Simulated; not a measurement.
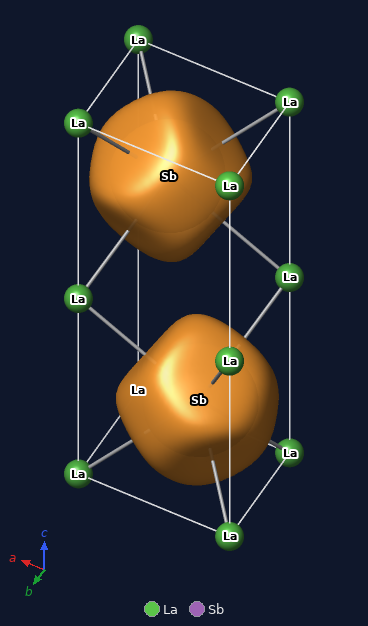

Figure 1: LaSb. Isosurface of the ELF at 0.55 (orange), seen at an oblique angle. Core shells and regions of very low density are left out. Sticks mark near contacts.

Space group P6₃/mmc; a structure generated by program, which may or may not match a known phase.

The calculation used an electronic-structure code, DFT PBE, scalar-relativistic, plane waves, PAW.

**What do the ELF domains correspond to?**

At this value the surface marks out two regions wrapped around Sb (the valence shell of each), counted in one cell of 4 atoms. Regions shared between cells count once.

Values along the shortest contacts:
La–Sb (3.32 Å): the ELF peaks at about 0.65 in the valence shell of Sb, 1.4 Å from its nucleus, and drops to about 0.25 between the two atoms.

The PBE cell relaxation behind this (4 atoms in its input) took 90 s of wall time on one thread of Arm Neoverse V2, with a peak memory of 0.58 GiB. The host was shared with other jobs. The program was a development build.
